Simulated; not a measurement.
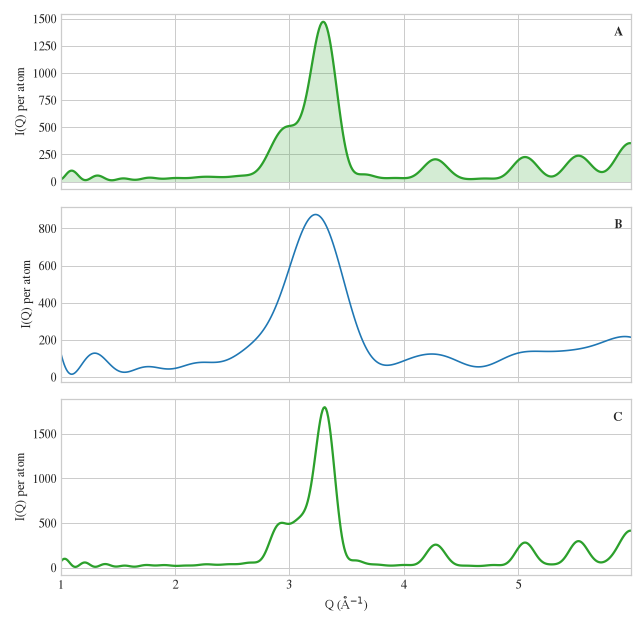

X-ray scattering of spheres cut from the crystal structure of Mn (P6_3/mmc, a = 2.481 Å, b = 2.481 Å, c = 4.014 Å, α = 90.00°, β = 90.00°, γ = 120.00°), calculated atom by atom with the Debye equation (B = 0.5 Å², no relaxation of the surface). It is based on the end point of a relaxation at fixed volume with the program, DFT PBE, spin-orbit coupling, plane waves, PAW; the starting structure was generated, so it need not be a known form of this composition.

> The spheres are 14, 28 and 36 Å across. Which curve is which?

curve A: 28 Å (1099 atoms); curve B: 14 Å (135 atoms); curve C: 36 Å (2295 atoms). Peak widths go roughly as 2π/D, so the largest sphere has the sharpest peaks.

> Index the main peaks of the largest sphere.

Q ≈ 3.31 Å⁻¹: 101; Q ≈ 4.28 Å⁻¹: 102; Q ≈ 5.06 Å⁻¹: 110; Q ≈ 5.53 Å⁻¹: 103.

Run time: the PBE fixed-volume relaxation with spin-orbit coupling behind this (2 atoms in its input) took 55 s (wall time) on 4 threads (processor not recorded). The program was a development build.
